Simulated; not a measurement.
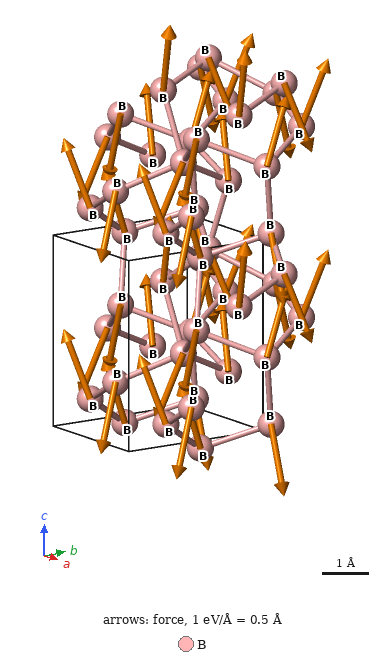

Starting geometry of a crystal of B (a generated structure, set up in P6_522) (coarse preliminary run) with the computed forces as orange arrows. A ball-and-stick model of the cell of the calculation, repeated 2 × 1 × 2 with one cell outlined, seen slightly off an axis.

Computed with DFT PBE, scalar-relativistic, plane waves, PAW. Set-up: plane-wave cutoff 420 eV; k-point mesh 6 × 6 × 4; occupations gaussian; smearing width 0.1 eV; no spin polarisation; cell and atoms relaxed; force threshold 0.04 eV/Å; at most 70 steps.

### What follows when this structure is relaxed?

It isn't relaxed: the largest force vector, on B atoms, is 3.27 eV/Å. The final displacements have little in common with the starting forces (cosine between the two patterns −0.24). The largest moves relative to the cell, 0.35 Å, are those of B atoms. Cell: a = b 4.633 → 4.485 Å (−3.2 %), c 4.196 → 5.485 Å (+30.7 %). Volume +22.5 %. Among the contacts that change: B–B 2.219 → 3.297 Å, B–B 2.192 → 1.737 Å, B–B 1.712 → 1.829 Å, B–B 1.642 → 1.699 Å. Among the angles between lasting bonds that change: B–B–B 95.2° → 121.1°, B–B–B 81.6° → 58.8°, B–B–B 108.4° → 128.4°. The space group stays P6_522 (No. 179). The energy falls by 800 meV per atom in 10 accepted moves (12 points after the start). The largest force component goes from 3 to 0.0087 eV/Å. Pressure: 45.17 GPa at the start and 0.04 GPa at the end. At 2 points the geometry stayed and the basis and grid were re-selected for the new cell (energy shift of 22.1 meV per atom at most each time).

Limits of the set-up: the k-point mesh may be coarse for a cell with partly filled bands.

Timing: the PBE cell relaxation behind this (12 atoms in its input) took 78 s (wall time) on one thread of Arm Neoverse V1, with a peak memory of 0.33 GiB. Command: `dft run input.yaml --threads 1 --pin off --max-ram 2560MiB --backend cpu --events-out ev --progress --plain --runs-dir out`. The host was shared, and the program was a development build.
